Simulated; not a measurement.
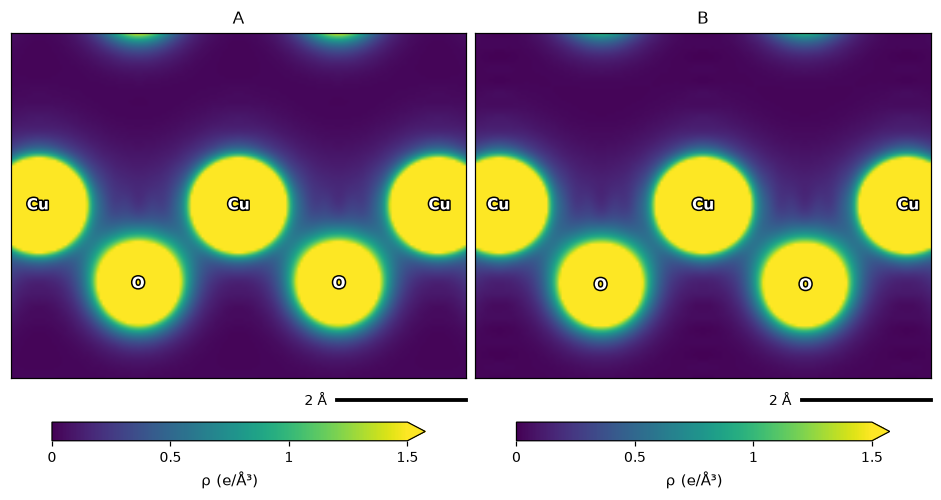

CuO. The valence electron density of two cells that differ in size, on the (010) plane of each (indices in the axes of the calculation cell), at one length scale and on one colour scale: B has 11.7 Å³ an atom and A 11.0.

Theory: Kohn-Sham DFT of a periodic cell, PBE, built-in PAW.

The larger cell:

```
CELL_PARAMETERS angstrom
3.17550 0.00000 0.00000
0.00000 3.17550 0.00000
0.00000 0.00000 4.64953
ATOMIC_POSITIONS crystal
Cu 0.00000 0.00000 0.00000
Cu 0.50000 0.50000 0.00000
O 0.50000 0.00000 0.26700
O 0.00000 0.50000 0.73300
```

The smaller cell: a = 3.111 Å, b = 3.111 Å, c = 4.555 Å, α = 90.00°, β = 90.00°, γ = 90.00°.

**What changes from the larger cell to the smaller?**

From the larger cell to the smaller, the shortest Cu–O contact goes from 2.02 to 1.97 Å, and the density at its midpoint from 0.58 to 0.64 e/Å³; the pressure goes from 17 to 30 GPa.

Of two timed runs behind this (PBE single point; inputs of 4 atoms), the shorter needed 1.2 s of wall time and the longer 1.3 s, on 2 threads of AMD EPYC 9R45 (Zen 5). The hosts were shared with other jobs. The program was a development build.
